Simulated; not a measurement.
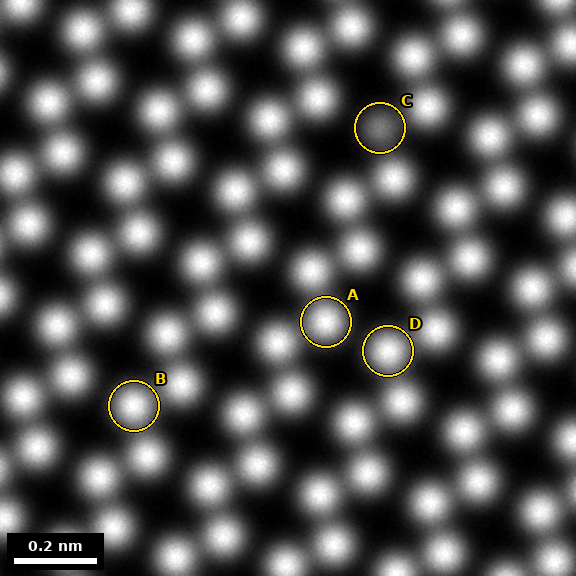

Z-contrast image of Ta (P6_3/mmc, No. 194) along [201]. Simulation: incoherent imaging, intensity Z^1.8 per atom, probe width 0.82 Å, thin sample. The probe carries 15 % of its weight in a tail 2.5 times as wide. Shot noise was added.

The sample is 2 repeats (15.5 Å) thick. One point defect was put into the perfect crystal, without relaxing the atoms around it. Brightness is counted from the darkest point of the image. Host structure: the end point of a relaxation with DFT, PBE, plane waves (420 eV) with PAW, scalar-relativistic; the starting structure was generated, so it need not be a known form of this composition.

Which ringed column holds the defect, and does it scatter more or less than its equals?

Answer. C; it scatters less. The column holds 2 atoms (Ta) through the sample, and one Ta atom is missing, so its peak drops to about 50 % of that of its equals.

Cost: the PBE relaxation behind this (2 atoms in its input) took 21 s of wall time on one thread (processor not recorded). The program was a development build.
